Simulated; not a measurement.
Single-point calculation of NaYbSe2 (part 1 of 3)

System: NaYbSe2 (R-3m, 4 atoms in the cell).
Method: DFT PBE, spin-orbit coupling, plane waves, PAW.

The run did not end well.

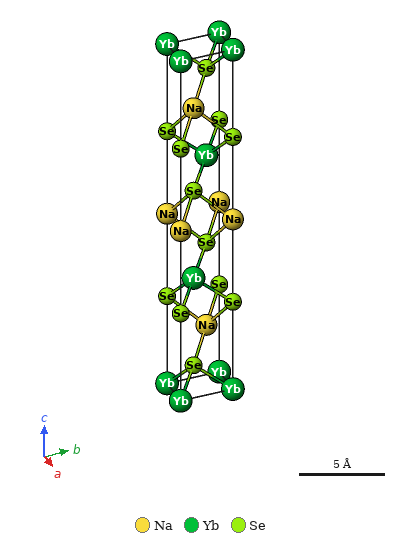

Figure 1. The structure (ball-and-stick view of the cell 3 times as large as that of the calculation, set on its symmetry axes, seen slightly off an axis). An atom can appear more than once, as a periodic image.

## What the run reported

| quantity | value |
| --- | --- |
| outcome | stopped at the time limit |
| space group (tolerance 0.01 Å) | R-3m (166) |
| hardware | 4 threads of AMD EPYC (Zen 5), 32 GiB of memory available, shared host |
| wall time | 7 min (CPU time 28 min) |
| peak memory | 5.3 GiB |

## What went wrong

The run was cut off by its time limit, so the output is incomplete. The program warns: the SCF threshold is looser than advised for the printed stress.

## The input
```yaml
crystal:
  lattice:
    - [2.0670921197, 1.1934361917, 6.9573681628]
    - [-2.0670921197, 1.1934361917, 6.9573681628]
    - [0.0, -2.3868723835, 6.9573681628]
  atoms:
    - { symbol: Na, position: [0.5, 0.5, 0.5] }
    - { symbol: Yb, position: [0.0, 0.0, 0.0], spin: 1.0, spin_axis: [1.0, 1.0, 1.0] }
    - { symbol: Se, position: [0.2571797331, 0.2571797331, 0.2571797331] }
    - { symbol: Se, position: [0.7428202669, 0.7428202669, 0.7428202669] }
basis:
  ecutwfc: 420
  ecutrho_ratio: 4
kpoints:
  mp_grid: { grid: [10, 10, 10] }
hamiltonian:
  xc: pbe
scf:
  occupations: { method: gaussian, width: 0.05 }
output:
  forces: true
  stress: true
  eigenvalues: true
  populations: true
  hubbard: { sites: [{ species: Yb, l: f }] }
  dos: { projected: true, de: 0.02 }
magnetization:
  noncollinear: true
  spin_orbit: true
```

Run as:
```bash
dft run input.yaml --threads 4 --pin off --max-ram 7168MiB --backend cpu --events-out ev --progress --plain --runs-dir out
```

## Output
```
Warning: output.stress: scf.convergence.dr2_threshold = 1e-7 eV (the SCF's general default) is looser than the 4e-10 eV advised for a printed stress (1e-10 eV for each atom of the cell: 4). What an SCF threshold leaves in a stress goes as its square root, and in the free energy as the threshold itself, and one threshold admits the most on a small cell: of the crystals measured, under no hybrid functional and no lock of the moments, on runs that ended without the residual-converged pass, on stresses that held no estimate of that error, the worst erred by over 100 MPa in a component at 1e-7 eV an atom and by under 5 at 1e-10. Set scf.convergence.dr2_threshold to 4e-10 eV or tighter. The threshold is an SCF's pass mark: one that does not reach it within its budget of iterations ends unconverged, or closes short of it on a stop that the run arms, and scf.convergence.dr2_threshold's page says what that costs each kind of run
basis.fft_grid_basis auto: the FFT boxes are laid along the combinations [[1, 0, -1], [0, 1, -1], [0, 0, 1]] of the cell's own vectors, 4.134, 4.134 and 7.355 Å long. The dense box has 30×30×50 points. Along the cell's own vectors, as sized, it would have 50×50×50, 2.78 times as many. basis.fft_grid_basis: typed keeps the cell's own vectors: state it where this run's energies or levels are differenced outside the engine with another run's, or held beside a run that keeps those vectors.
Yb: projections on atomic orbitals take those of the free atom [Kr 4d10] 4f14 5s2 5p6 5d0 6s2, of charge +0.00 (hamiltonian.pseudopotentials.projection_atoms); the dataset's partial waves leave at most 1.3e-4 of an orbital's norm unspanned inside its sphere
Engine: dft, x86_64-unknown-linux-gnu
Pseudopotentials: kind: paw_fr
Pseudopotential: Na, paw_fr, valence charge 9, recommended cutoff 420 eV (normal), Na.paw#standard-fr
Pseudopotential: Yb, paw_fr, valence charge 24, recommended cutoff 420 eV (normal), Yb.paw#standard-fr
Pseudopotential: Se, paw_fr, valence charge 16, recommended cutoff 420 eV (normal), Se.paw#standard-fr
Functional definition: PBE
  parameter kappa = 0.804
  parameter beta = 0.06672455060314922
  exchange = pbe_x(kappa = kappa, mu = beta*pi^2/3)
  correlation = pbe_c(beta = beta)
Crystal: 4 atoms, lattice volume = 102.981 Å³
Basis set: ecut = 420 eV, 1985 PW (Γ), FFT grids on a1−a3, a2−a3, a3, exchange–correlation on 60×60×100 points (8 copies of the dense FFT grid, shifted against one another)
Bands: 78, of which v1, the nominal top of the filled ones, is band 65 counted from 1 (64 counted from 0)
Symmetry: 2 space group operations
Magnetic group: BNS 2.4 (UNI 4), of the structure as read, at distance tolerance 4.7e-5 Å
k-points: 504 of 1000
Projection manifold: j_resolved (fully-relativistic pseudo-atomic orbitals)
Non-local potential: Na, projectors of the file, l = 0: 3, l = 1: 4, l = 2: 2
Non-local potential: Yb, projectors of the file, l = 0: 3, l = 1: 4, l = 2: 4, l = 3: 6
Non-local potential: Se, projectors of the file, l = 0: 2, l = 1: 4, l = 2: 6, l = 3: 2
PAW form: soft (Blöchl's): semilocal exchange-correlation on the pseudo side does not see the compensation charge
PAW one-centre angular grid: Na, 110 points (default); XC on 185 of its mesh's 2595 points in the sphere
PAW one-centre angular grid: Yb, 590 points (default); XC on 64 Gauss nodes
PAW one-centre angular grid: Se, 590 points (default); XC on 96 Gauss nodes
Initial density: superposition of atomic densities (chi_scale 0.1, normalization cell, long waves kept (reshape's long-wave potential 0.10 eV rms))
Starting moments: Σ|m| = 1 μB on 1 of 4 sites
Initial wavefunctions: pseudopotential atomic-orbital guess
Functional: x = pbe(κ = 0.804, μ = 0.2195149727645171), c = pbe(β = 0.06672455060314922)
```
